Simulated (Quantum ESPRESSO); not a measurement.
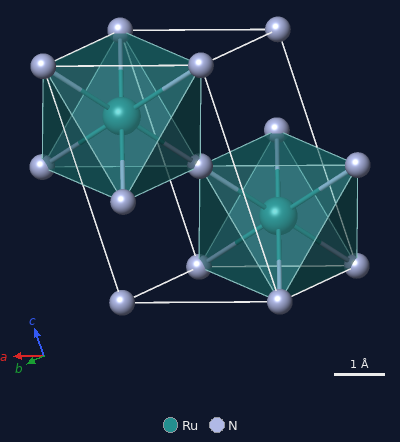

*The input geometry (polyhedral view of the reduced cell, seen at an oblique angle; polyhedra are completed across the faces of the cell).*

# Single-point calculation, with input and output: RuN (part 1 of 3)

The run: single-point calculation of RuN (4 atoms in the cell). Method and program: Kohn-Sham DFT of a periodic cell, LDA, DFT+U, GBRV 1.5 LDA, spin-polarised (Quantum ESPRESSO 7.5).

The structure was built on a prototype by a generator; it need not be a known phase.

## Input
```
&CONTROL
  calculation = 'scf'
  prefix = 'pwscf'
  outdir = './tmp'
  pseudo_dir = './pseudo'
  tprnfor = .true.
  disk_io = 'nowf'
/
&SYSTEM
  ibrav = 0
  nat = 4
  ntyp = 4
  ecutwfc = 45
  ecutrho = 360
  nbnd = 33
  occupations = 'smearing'
  smearing = 'gaussian'
  degauss = 0.00367493
  nspin = 2
  starting_magnetization(1) = 0.3125
  starting_magnetization(2) = 0
  starting_magnetization(3) = -0.3125
  starting_magnetization(4) = -0
  nosym = .true.
/
&ELECTRONS
  conv_thr = 1d-06
  electron_maxstep = 100
  mixing_beta = 0.3
  mixing_ndim = 12
  startingpot = 'file'
  mixing_fixed_ns = 12
/
ATOMIC_SPECIES
Ru1  101.0700 ru_lda_v1.2.uspp.F.UPF
N1    14.0070 n_lda_v1.2.uspp.F.UPF
Ru2  101.0700 ru_lda_v1.2.uspp.F.UPF
N2    14.0070 n_lda_v1.2.uspp.F.UPF
CELL_PARAMETERS angstrom
   0.0000000000    2.2548348700    2.2548348700
   4.5096697400    0.0000000000    4.5096697400
   2.2548348700    2.2548348700    0.0000000000
ATOMIC_POSITIONS crystal
Ru1    0.5000000000    0.2500000000    0.5000000000
N1     0.0000000000    0.0000000000    0.0000000000
Ru2    0.5000000000    0.7500000000    0.5000000000
N2     0.0000000000    0.5000000000    0.0000000000
K_POINTS automatic
3 3 3 0 0 0
HUBBARD {ortho-atomic}
U Ru1-4d 7.0
U Ru2-4d 7.0
```

## File start.in
```
&CONTROL
  calculation = 'scf'
  prefix = 'pwscf'
  outdir = './tmp'
  pseudo_dir = './pseudo'
  disk_io = 'nowf'
/
&SYSTEM
  ibrav = 0
  nat = 4
  ntyp = 4
  ecutwfc = 45
  ecutrho = 360
  nbnd = 33
  occupations = 'smearing'
  smearing = 'gaussian'
  degauss = 0.00367493
  nspin = 2
  starting_magnetization(1) = 0.3125
  starting_magnetization(2) = 0
  starting_magnetization(3) = -0.3125
  starting_magnetization(4) = -0
  nosym = .true.
/
&ELECTRONS
  conv_thr = 1d-06
  electron_maxstep = 1
  mixing_beta = 0.3
  mixing_ndim = 12
  scf_must_converge = .false.
/
ATOMIC_SPECIES
Ru1  101.0700 ru_lda_v1.2.uspp.F.UPF
N1    14.0070 n_lda_v1.2.uspp.F.UPF
Ru2  101.0700 ru_lda_v1.2.uspp.F.UPF
N2    14.0070 n_lda_v1.2.uspp.F.UPF
CELL_PARAMETERS angstrom
   0.0000000000    2.2548348700    2.2548348700
   4.5096697400    0.0000000000    4.5096697400
   2.2548348700    2.2548348700    0.0000000000
ATOMIC_POSITIONS crystal
Ru1    0.5000000000    0.2500000000    0.5000000000
N1     0.0000000000    0.0000000000    0.0000000000
Ru2    0.5000000000    0.7500000000    0.5000000000
N2     0.0000000000    0.5000000000    0.0000000000
K_POINTS automatic
3 3 3 0 0 0
HUBBARD {ortho-atomic}
U Ru1-4d 7.0
U Ru2-4d 7.0
```

Run on 1 thread of AMD EPYC (Zen 5), 16 GiB of memory available, shared host.

Command:
```bash
OMP_NUM_THREADS=1 pw.x -in start.in > start.out
cp occup.txt tmp/pwscf.save/occup.txt
OMP_NUM_THREADS=1 pw.x -in pw.in > pw.out
```

## Log
```
This program is part of the open-source Quantum ESPRESSO suite
     for quantum simulation of materials; please cite
         "P. Giannozzi et al., J. Phys.:Condens. Matter 21 395502 (2009);
         "P. Giannozzi et al., J. Phys.:Condens. Matter 29 465901 (2017);
         "P. Giannozzi et al., J. Chem. Phys. 152 154105 (2020);
          URL
     in publications or presentations arising from this work. More details at

     G-vector sticks info
     --------------------
     sticks:   dense  smooth     PW     G-vecs:    dense   smooth      PW
     Sum        1811     901    279                35717    12625    2135

     Using Slab Decomposition

     bravais-lattice index     =            0
     lattice parameter (alat)  =       6.0260  a.u.
     unit-cell volume          =     309.4574 (a.u.)^3
     number of atoms/cell      =            4
     number of atomic types    =            4
     number of electrons       =        42.00
     number of Kohn-Sham states=           33
     kinetic-energy cutoff     =      45.0000  Ry
     charge density cutoff     =     360.0000  Ry
     scf convergence threshold =      1.0E-06
     mixing beta               =       0.3000
     number of iterations used =           12  plain     mixing
     Exchange-correlation= SLA  PZ   NOGX NOGC
                           (   1   1   0   0   0   0   0)
     Hubbard projectors: ortho-atomic
     Hubbard parameters of DFT+U (Dudarev formulation) in eV:
     U(Ru1-4d) =  7.0000
     U(Ru2-4d) =  7.0000

     Internal variables: lda_plus_u =T, lda_plus_u_kind = 0

     Internal variables: orbital_resolved =F, hub_pot_fix =F, apply_U = F

     celldm(1)=   6.025993  celldm(2)=   0.000000  celldm(3)=   0.000000
     celldm(4)=   0.000000  celldm(5)=   0.000000  celldm(6)=   0.000000

     crystal axes: (cart. coord. in units of alat)
               a(1) = (   0.000000   0.707107   0.707107 )
               a(2) = (   1.414214   0.000000   1.414214 )
               a(3) = (   0.707107   0.707107   0.000000 )

     reciprocal axes: (cart. coord. in units 2 pi/alat)
               b(1) = ( -0.707107  0.707107  0.707107 )
               b(2) = (  0.353553 -0.353553  0.353553 )
               b(3) = (  0.707107  0.707107 -0.707107 )

     PseudoPot. # 1 for Ru read from file:
     ru_lda_v1.2.uspp.F.UPF
     Pseudo is Ultrasoft + core correction, Zval = 16.0
     Generated by new atomic code, or converted to UPF format
     Using radial grid of  967 points,  6 beta functions with:
                l(1) =   0
                l(2) =   0
                l(3) =   1
                l(4) =   1
                l(5) =   2
                l(6) =   2
     Q(r) pseudized with  8 coefficients,  rinner =    1.300   1.300   1.300
                                                       1.300   1.300

     PseudoPot. # 2 for N  read from file:
     n_lda_v1.2.uspp.F.UPF
     Pseudo is Ultrasoft + core correction, Zval =  5.0
     Generated by new atomic code, or converted to UPF format
     Using radial grid of  729 points,  4 beta functions with:
                l(1) =   0
                l(2) =   0
                l(3) =   1
                l(4) =   1
     Q(r) pseudized with  8 coefficients,  rinner =    0.900   0.900   0.900

     PseudoPot. # 3 for Ru read from file:
     ru_lda_v1.2.uspp.F.UPF
     Pseudo is Ultrasoft + core correction, Zval = 16.0
     Generated by new atomic code, or converted to UPF format
     Using radial grid of  967 points,  6 beta functions with:
                l(1) =   0
                l(2) =   0
                l(3) =   1
                l(4) =   1
                l(5) =   2
                l(6) =   2
     Q(r) pseudized with  8 coefficients,  rinner =    1.300   1.300   1.300
                                                       1.300   1.300

     PseudoPot. # 4 for N  read from file:
     n_lda_v1.2.uspp.F.UPF
     Pseudo is Ultrasoft + core correction, Zval =  5.0
     Generated by new atomic code, or converted to UPF format
     Using radial grid of  729 points,  4 beta functions with:
                l(1) =   0
                l(2) =   0
                l(3) =   1
                l(4) =   1
     Q(r) pseudized with  8 coefficients,  rinner =    0.900   0.900   0.900

     atomic species   valence    mass     pseudopotential
     Ru1              16.00   101.07000     Ru( 1.00)
     N1                5.00    14.00700     N ( 1.00)
     Ru2              16.00   101.07000     Ru( 1.00)
     N2                5.00    14.00700     N ( 1.00)

     Starting magnetic structure
     atomic species   magnetization
     Ru1             0.312
     N1              0.000
     Ru2            -0.312
     N2             -0.000

     No symmetry found

   Cartesian axes

     site n.     atom                  positions (alat units)
         1        Ru1    tau(   1) = (   0.7071068   0.7071068   0.7071068  )
         2        N1     tau(   2) = (   0.0000000   0.0000000   0.0000000  )
         3        Ru2    tau(   3) = (   1.4142136   0.7071068   1.4142136  )
         4        N2     tau(   4) = (   0.7071068   0.0000000   0.7071068  )

     number of k points=    14  Gaussian smearing, width (Ry)=  0.0037
                       cart. coord. in units 2pi/alat
        k(    1) = (   0.0000000   0.0000000   0.0000000), wk =   0.0370370
        k(    2) = (   0.2357023   0.2357023  -0.2357023), wk =   0.0740741
        k(    3) = (   0.1178511  -0.1178511   0.1178511), wk =   0.0740741
        k(    4) = (   0.3535534   0.1178511  -0.1178511), wk =   0.0740741
        k(    5) = (  -0.1178511  -0.3535534   0.3535534), wk =   0.0740741
        k(    6) = (  -0.2357023   0.2357023   0.2357023), wk =   0.0740741
        k(    7) = (   0.0000000   0.4714045  -0.0000000), wk =   0.0740741
        k(    8) = (  -0.4714045  -0.0000000   0.4714045), wk =   0.0740741
        k(    9) = (  -0.1178511   0.1178511   0.3535534), wk =   0.0740741
        k(   10) = (   0.1178511   0.3535534   0.1178511), wk =   0.0740741
        k(   11) = (  -0.3535534  -0.1178511   0.5892557), wk =   0.0740741
        k(   12) = (  -0.3535534   0.3535534   0.1178511), wk =   0.0740741
        k(   13) = (  -0.1178511   0.5892557  -0.1178511), wk =   0.0740741
        k(   14) = (  -0.5892557   0.1178511   0.3535534), wk =   0.0740741

     Dense  grid:    35717 G-vectors     FFT dimensions: (  40,  75,  40)

     Smooth grid:    12625 G-vectors     FFT dimensions: (  25,  54,  25)

     Check: negative core charge=   -0.000001
     Generating pointlists ...
     new r_m :   0.2917 (alat units)  1.7577 (a.u.) for type    1
     new r_m :   0.2917 (alat units)  1.7577 (a.u.) for type    2
     new r_m :   0.2917 (alat units)  1.7577 (a.u.) for type    3
     new r_m :   0.2917 (alat units)  1.7577 (a.u.) for type    4

     The initial density is read from file :
     ./tmp/pwscf.save/charge-density

     negative rho (up, down):  7.033E-02 7.032E-02
     Number of Hubbard iterations with fixed ns = 12

     STARTING HUBBARD OCCUPATIONS:

     =================== HUBBARD OCCUPATIONS ===================
     ------------------------ ATOM    1 ------------------------
     Tr[ns(  1)] (up, down, total) =   5.00000  0.00000  5.00000
     Atomic magnetic moment for atom   1 =   5.00000
     SPIN  1
     eigenvalues:
       1.000  1.000  1.000  1.000  1.000
     eigenvectors (columns):
       1.000  0.000  0.000  0.000  0.000
       0.000  1.000  0.000  0.000  0.000
       0.000  0.000  1.000  0.000  0.000
       0.000  0.000  0.000  1.000  0.000
       0.000  0.000  0.000  0.000  1.000
     occupation matrix ns (before diag.):
       1.000  0.000  0.000  0.000  0.000
       0.000  1.000  0.000  0.000  0.000
       0.000  0.000  1.000  0.000  0.000
       0.000  0.000  0.000  1.000  0.000
       0.000  0.000  0.000  0.000  1.000
     SPIN  2
     eigenvalues:
       0.000  0.000  0.000  0.000  0.000
     eigenvectors (columns):
       1.000  0.000  0.000  0.000  0.000
       0.000  1.000  0.000  0.000  0.000
       0.000  0.000  1.000  0.000  0.000
       0.000  0.000  0.000  1.000  0.000
       0.000  0.000  0.000  0.000  1.000
     occupation matrix ns (before diag.):
       0.000  0.000  0.000  0.000  0.000
       0.000  0.000  0.000  0.000  0.000
       0.000  0.000  0.000  0.000  0.000
       0.000  0.000  0.000  0.000  0.000
       0.000  0.000  0.000  0.000  0.000
     ------------------------ ATOM    3 ------------------------
     Tr[ns(  3)] (up, down, total) =   1.00000  4.00000  5.00000
     Atomic magnetic moment for atom   3 =  -3.00000
     SPIN  1
     eigenvalues:
      -0.000 -0.000  0.000  0.000  1.000
     eigenvectors (columns):
       0.353 -0.320  0.393 -0.264  0.741
      -0.448  0.233  0.820  0.268 -0.026
      -0.191 -0.637  0.230 -0.515 -0.490
       0.676  0.448  0.321 -0.281 -0.400
      -0.426  0.487 -0.129 -0.717  0.226
     occupation matrix ns (before diag.):
       0.549 -0.019 -0.363 -0.296  0.167
      -0.019  0.001  0.013  0.010 -0.006
      -0.363  0.013  0.240  0.196 -0.111
      -0.296  0.010  0.196  0.160 -0.090
       0.167 -0.006 -0.111 -0.090  0.051
     SPIN  2
     eigenvalues:
       0.000  1.000  1.000  1.000  1.000
     eigenvectors (columns):
      -0.163 -0.320 -0.520 -0.459 -0.624
      -0.414 -0.302  0.677 -0.522  0.084
      -0.150 -0.244  0.368  0.639 -0.612
      -0.446 -0.593 -0.348  0.322  0.473
       0.762 -0.628  0.125 -0.067  0.069
     occupation matrix ns (before diag.):
       0.973 -0.068 -0.024 -0.073  0.124
      -0.068  0.829 -0.062 -0.185  0.315
      -0.024 -0.062  0.978 -0.067  0.114
      -0.073 -0.185 -0.067  0.801  0.340
       0.124  0.315  0.114  0.340  0.419

     Number of occupied Hubbard levels =   10.0000

     Atomic wfc used for Hubbard projectors are orthogonalized

     Starting wfcs are   34 randomized atomic wfcs

     Self-consistent Calculation

     iteration #  1     ecut=    45.00 Ry     beta= 0.30
     Davidson diagonalization with overlap
     ethr =  1.00E-05,  avg # of iterations = 12.2

     =================== HUBBARD OCCUPATIONS ===================
     ------------------------ ATOM    1 ------------------------
     Tr[ns(  1)] (up, down, total) =   4.92268  4.70894  9.63162
     Atomic magnetic moment for atom   1 =   0.21374
     SPIN  1
     eigenvalues:
       0.978  0.978  0.989  0.989  0.989
     eigenvectors (columns):
       0.286  0.956  0.031 -0.043  0.030
      -0.049 -0.020  0.607  0.200  0.767
      -0.021  0.054 -0.539  0.812  0.215
       0.957 -0.286  0.005  0.036  0.040
       0.008  0.022  0.583  0.545 -0.602
     occupation matrix ns (before diag.):
       0.978  0.000 -0.000 -0.000 -0.000
       0.000  0.989  0.000  0.000 -0.000
      -0.000  0.000  0.989  0.000  0.000
      -0.000  0.000  0.000  0.978 -0.000
      -0.000 -0.000  0.000 -0.000  0.989
     SPIN  2
     eigenvalues:
       0.917  0.920  0.950  0.960  0.962
     eigenvectors (columns):
       0.668  0.744 -0.001 -0.025 -0.019
      -0.026  0.003  0.577 -0.787  0.218
      -0.015  0.025 -0.597 -0.224  0.769
       0.744 -0.668 -0.005 -0.025  0.025
       0.019  0.019  0.557  0.574  0.600
     occupation matrix ns (before diag.):
       0.919  0.001 -0.000 -0.001 -0.001
       0.001  0.957  0.004  0.001 -0.003
      -0.000  0.004  0.958  0.001  0.005
      -0.001  0.001  0.001  0.918 -0.000
      -0.001 -0.003  0.005 -0.000  0.958
     ------------------------ ATOM    3 ------------------------
     Tr[ns(  3)] (up, down, total) =   4.77157  4.90732  9.67888
     Atomic magnetic moment for atom   3 =  -0.13575
     SPIN  1
     eigenvalues:
       0.923  0.944  0.960  0.964  0.981
     eigenvectors (columns):
      -0.484 -0.631 -0.262  0.086  0.540
       0.078  0.242 -0.741  0.612 -0.103
      -0.044 -0.496 -0.336 -0.327 -0.730
      -0.870  0.405  0.086  0.010 -0.267
       0.017  0.365 -0.512 -0.714  0.307
     occupation matrix ns (before diag.):
       0.951  0.003 -0.014 -0.015  0.007
       0.003  0.960  0.003  0.002 -0.004
      -0.014  0.003  0.968  0.006 -0.001
      -0.015  0.002  0.006  0.931 -0.004
       0.007 -0.004 -0.001 -0.004  0.962
     SPIN  2
     eigenvalues:
       0.969  0.977  0.983  0.988  0.989
     eigenvectors (columns):
       0.248  0.963 -0.097 -0.016  0.033
       0.212 -0.011  0.389 -0.755 -0.483
       0.082  0.036  0.209  0.614 -0.756
       0.823 -0.261 -0.502  0.010 -0.053
      -0.457  0.054 -0.737 -0.230 -0.438
     occupation matrix ns (before diag.):
       0.977 -0.001 -0.001 -0.001  0.001
      -0.001  0.987 -0.000 -0.002  0.003
      -0.001 -0.000  0.988 -0.001  0.002
      -0.001 -0.002 -0.001  0.974  0.005
       0.001  0.003  0.002  0.005  0.982

     Number of occupied Hubbard levels =   19.3105

     RESET ns to initial values (iter <= mixing_fixed_ns)

     negative rho (up, down):  6.734E-02 6.752E-02

     total energy              =    -420.07036296 Ry
     estimated scf accuracy    <      33.30241767 Ry

     total magnetization       =     0.33 Bohr mag/cell
     absolute magnetization    =     0.88 Bohr mag/cell

     iteration #  2     ecut=    45.00 Ry     beta= 0.30
     Davidson diagonalization with overlap
     ethr =  1.00E-02,  avg # of iterations =  2.0

     RESET ns to initial values (iter <= mixing_fixed_ns)

     negative rho (up, down):  6.736E-02 6.870E-02

     total energy              =    -427.44248631 Ry
     estimated scf accuracy    <       2.30385026 Ry

     total magnetization       =     1.98 Bohr mag/cell
     absolute magnetization    =     7.16 Bohr mag/cell

     iteration #  3     ecut=    45.00 Ry     beta= 0.30
     Davidson diagonalization with overlap
     ethr =  5.49E-03,  avg # of iterations =  1.0

     RESET ns to initial values (iter <= mixing_fixed_ns)

     negative rho (up, down):  6.754E-02 6.918E-02

     total energy              =    -427.67007401 Ry
     estimated scf accuracy    <       0.17815950 Ry

     total magnetization       =     1.63 Bohr mag/cell
     absolute magnetization    =     6.81 Bohr mag/cell

     iteration #  4     ecut=    45.00 Ry     beta= 0.30
     Davidson diagonalization with overlap
     ethr =  4.24E-04,  avg # of iterations =  1.0

     RESET ns to initial values (iter <= mixing_fixed_ns)

     negative rho (up, down):  6.905E-02 7.211E-02

     total energy              =    -427.63684778 Ry
     estimated scf accuracy    <       0.11073049 Ry

     total magnetization       =     1.63 Bohr mag/cell
     absolute magnetization    =     6.78 Bohr mag/cell

     iteration #  5     ecut=    45.00 Ry     beta= 0.30
     Davidson diagonalization with overlap
     ethr =  2.64E-04,  avg # of iterations =  2.0

     RESET ns to initial values (iter <= mixing_fixed_ns)

     negative rho (up, down):  6.981E-02 7.366E-02

     total energy              =    -427.65064021 Ry
     estimated scf accuracy    <       0.00962749 Ry

     total magnetization       =     1.60 Bohr mag/cell
     absolute magnetization    =     6.71 Bohr mag/cell

     iteration #  6     ecut=    45.00 Ry     beta= 0.30
     Davidson diagonalization with overlap
     ethr =  2.29E-05,  avg # of iterations =  2.7

     RESET ns to initial values (iter <= mixing_fixed_ns)

     negative rho (up, down):  6.989E-02 7.396E-02

     total energy              =    -427.65193706 Ry
     estimated scf accuracy    <       0.00292869 Ry

     total magnetization       =     1.58 Bohr mag/cell
     absolute magnetization    =     6.70 Bohr mag/cell

     iteration #  7     ecut=    45.00 Ry     beta= 0.30
     Davidson diagonalization with overlap
     ethr =  6.97E-06,  avg # of iterations =  2.9

     RESET ns to initial values (iter <= mixing_fixed_ns)

     negative rho (up, down):  6.989E-02 7.402E-02

     total energy              =    -427.65246033 Ry
     estimated scf accuracy    <       0.00133490 Ry

     total magnetization       =     1.63 Bohr mag/cell
     absolute magnetization    =     6.71 Bohr mag/cell

     iteration #  8     ecut=    45.00 Ry     beta= 0.30
     Davidson diagonalization with overlap
     ethr =  3.18E-06,  avg # of iterations =  2.0

     RESET ns to initial values (iter <= mixing_fixed_ns)

     negative rho (up, down):  6.989E-02 7.404E-02

     total energy              =    -427.65257790 Ry
     estimated scf accuracy    <       0.00009691 Ry

     total magnetization       =     1.62 Bohr mag/cell
     absolute magnetization    =     6.71 Bohr mag/cell

     iteration #  9     ecut=    45.00 Ry     beta= 0.30
     Davidson diagonalization with overlap
     ethr =  2.31E-07,  avg # of iterations =  2.2

     RESET ns to initial values (iter <= mixing_fixed_ns)

     negative rho (up, down):  6.988E-02 7.401E-02

     total energy              =    -427.65259391 Ry
     estimated scf accuracy    <       0.00000540 Ry

     total magnetization       =     1.62 Bohr mag/cell
     absolute magnetization    =     6.71 Bohr mag/cell

     iteration # 10     ecut=    45.00 Ry     beta= 0.30
     Davidson diagonalization with overlap
     ethr =  1.29E-08,  avg # of iterations =  2.0

     RESET ns to initial values (iter <= mixing_fixed_ns)

     negative rho (up, down):  6.988E-02 7.400E-02

     total energy              =    -427.65259411 Ry
     estimated scf accuracy    <       0.00000239 Ry

     total magnetization       =     1.62 Bohr mag/cell
     absolute magnetization    =     6.71 Bohr mag/cell

     iteration # 11     ecut=    45.00 Ry     beta= 0.30
     Davidson diagonalization with overlap
     ethr =  5.69E-09,  avg # of iterations =  2.0
```

Time and hardware: the LDA+U single point behind this (4 atoms in its input) took 28 s on one thread of AMD EPYC 9R45 (Zen 5). The machine was shared with other jobs.
